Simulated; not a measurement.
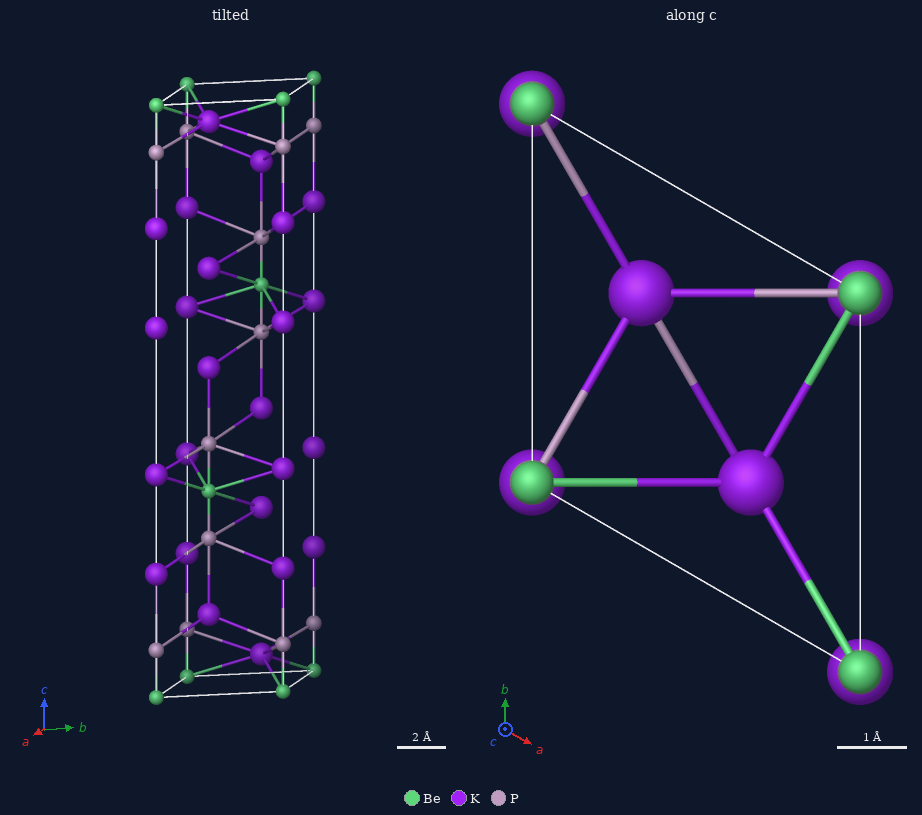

An orthographic ball-and-stick view of the structure, slightly off an axis and along the c axis. The parallelepiped is the conventional unit cell. Cell: a = 5.54 Å, b = 5.54 Å, c = 25.17 Å, α = 90.00°, β = 90.00°, γ = 120.00°.

Provenance: a generated cell, made by putting these elements into a known structure type (the compound may or may not exist in this form); not relaxed. The program was used for an electronic-structure calculation on it.

### In words:

The stoichiometry is K4BeP2. Space group R-3m (No. 166), lattice rhombohedral (trigonal R). Cell content 12 K, 3 Be, 6 P; Z = 3. Each Be atom has six K and two P in a distorted cubic arrangement (about 3.4 Å to K, 2.0 Å to P) around it. Around each P lie seven K and one Be in a distorted cubic arrangement (about 3.2 to 3.4 Å to K, 2.0 Å to Be). K takes two kinds of site: 6c with three P and three Be (about 3.3 Å to P, 3.4 Å to Be); 6c with four P in a tetrahedral arrangement at about 3.2 to 3.4 Å. With all bonds counted the structure is a three-dimensional framework. Leaving out the bonds to K, what remains is separate BeP2 groups.

Setup: DFT, PAW plane waves, PBEsol; a cutoff energy of 420 eV, k-points about 0.22 Å⁻¹ apart, Gaussian smearing of 0.14 eV, no spin polarisation.

### What does the calculation say: metal or gapped?

A semiconductor at this level, with a gap of 1.13 eV on the k-mesh.

### What does a Bader analysis give?

K +0.72 e; Be +1.41 e; P -2.15 e.

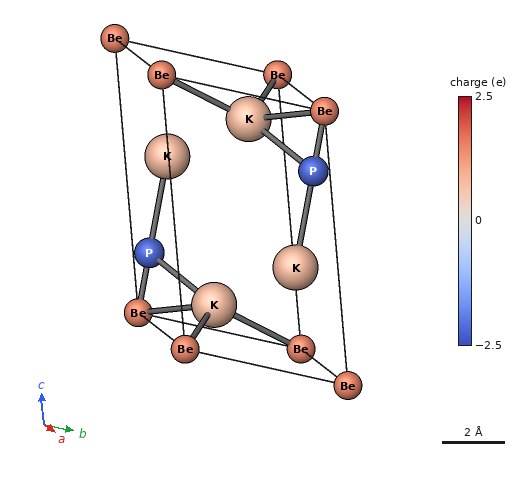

The atoms coloured by those charges. The run's cell of 7 atoms is drawn, so axes and origin can differ from the first picture.

### Is the structure relaxed at this level of theory?

No. The largest force is 0.26 eV/Å, on P. The pressure is -0.5 GPa, so the cell would contract. The stress isn't hydrostatic: its largest component is 0.9 GPa in size.

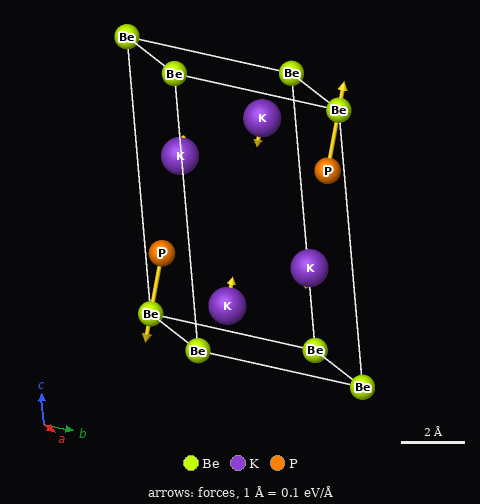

The forces as arrows. The run's cell of 7 atoms is drawn, so axes and origin can differ from the first picture.

Cost: the run behind this (7 atoms in its input) needed 77 s (wall time) on one thread (processor not recorded). The program was a development build.
